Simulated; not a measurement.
## Electronic structure of TiCl₂ in real space

The calculation's input:

```
crystal:
  lattice:
    - [5.5148938555, 0.0, 0.0]
    - [0.0, 5.5148938555, 0.0]
    - [0.0, 0.0, 3.2635707249]
  atoms:
    - { symbol: Ti, position: [0.0, 0.0, 0.0] }
    - { symbol: Ti, position: [0.5, 0.5, 0.5] }
    - { symbol: Cl, position: [0.2939519417, 0.2939519417, 0.0] }
    - { symbol: Cl, position: [0.7060480583, 0.7060480583, 0.0] }
    - { symbol: Cl, position: [0.7939519417, 0.2060480583, 0.5] }
    - { symbol: Cl, position: [0.2060480583, 0.7939519417, 0.5] }
basis:
  ecutwfc: 420
kpoints:
  mp_grid: { grid: [6, 6, 10] }
hamiltonian:
  xc: pbesol
scf:
  occupations: { method: gaussian, width: 0.1 }
  lower_state_search: "off"
output:
  forces: true
  stress: true
  eigenvalues: true
  write_density: true
  write_potential: true
  elf: true
  volumetric_format: npy
```

Launched as:

```sh
dft run input.yaml --threads 1 --pin off --max-ram 2560MiB --backend cpu --events-out ev --progress --plain --runs-dir out
```

Below, planes, directions and counts refer to the conventional cell (a = 5.51 Å, b = 5.51 Å, c = 3.26 Å, α = 90.00°, β = 90.00°, γ = 90.00°).

Space group P4₂/mnm; started from the rutile prototype, which need not be the ambient phase; not relaxed (largest force 0.9 eV/Å); computed pressure about 18 GPa in this cell; computed without spin polarisation.

Level of theory: DFT PBEsol, scalar-relativistic, plane waves, PAW.

In a PAW calculation such maps are meaningful between the atoms, not at the nuclei.

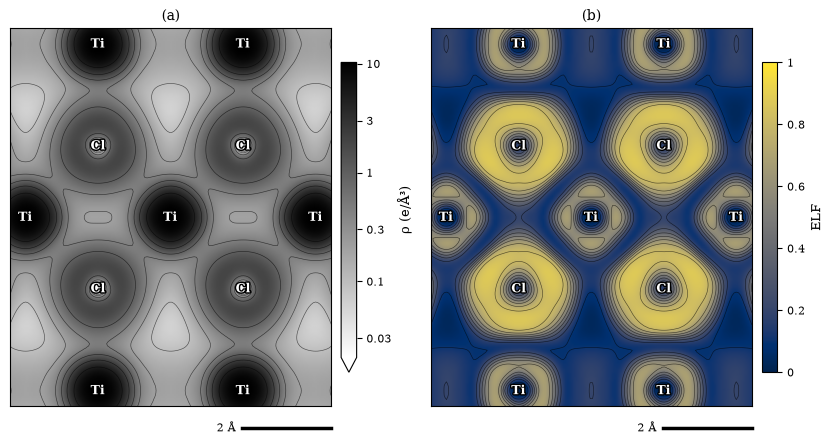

Figure 1. (a) valence charge density (pseudo); (b) electron localisation function on the (110) plane of the conventional cell.

What does the map show?

Answer. The plane passes through Ti and Cl nuclei. Ti–Cl (2.29 Å): ρ at the midpoint is about 0.52 e/Å³; the ELF peaks at about 0.85 in the valence shell of Cl, 0.7 Å from its nucleus, and is about 0.30 at the midpoint. Between the atoms the lowest density in this plane is 0.06 e/Å³. The features right at Ti lie inside the PAW spheres, where the map follows smoothed inner orbitals and isn't to be read closely.

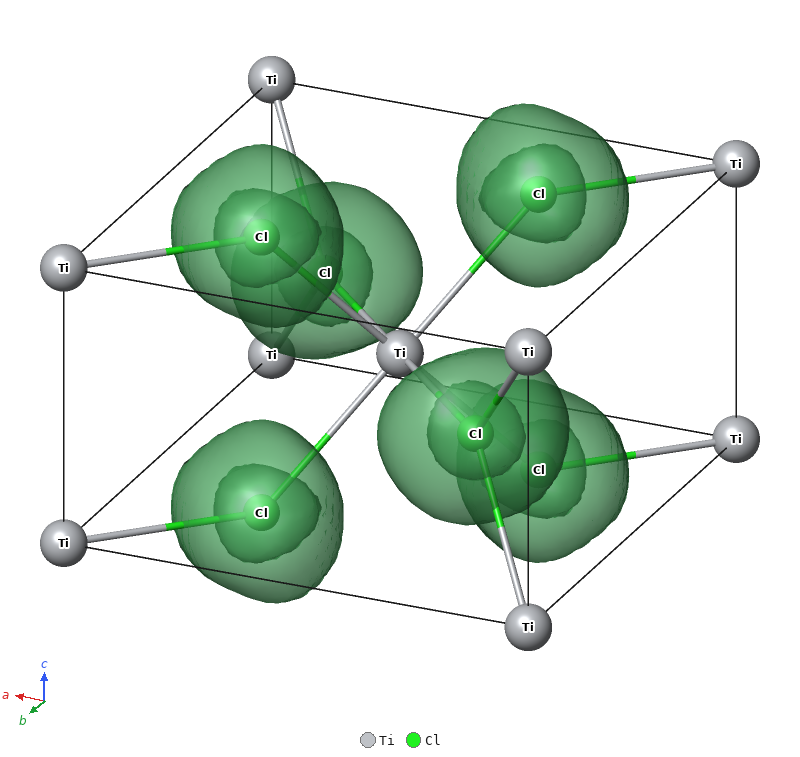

Figure 2. Isosurface of the electron localisation function at 0.8 (green), seen at an oblique angle. Core shells and regions of very low density are left out. Sticks mark near contacts.

Describe the localisation domains.

Answer. At this value the surface marks out four regions wrapped around Cl (the valence shell of each), counted in one cell of 6 atoms. Regions shared between cells count once.

Does the calculation give a band gap?

Answer. It has no gap at the Fermi level in this calculation; for some compounds with open d or f shells that is a failure of the functional, or of the magnetic order tried, and not a property.

The PBEsol single point behind this (6 atoms in its input) took 13 s of wall time on one thread of Arm Neoverse V2, with a peak memory of 0.43 GiB. The host was shared with other jobs. The program was a development build.
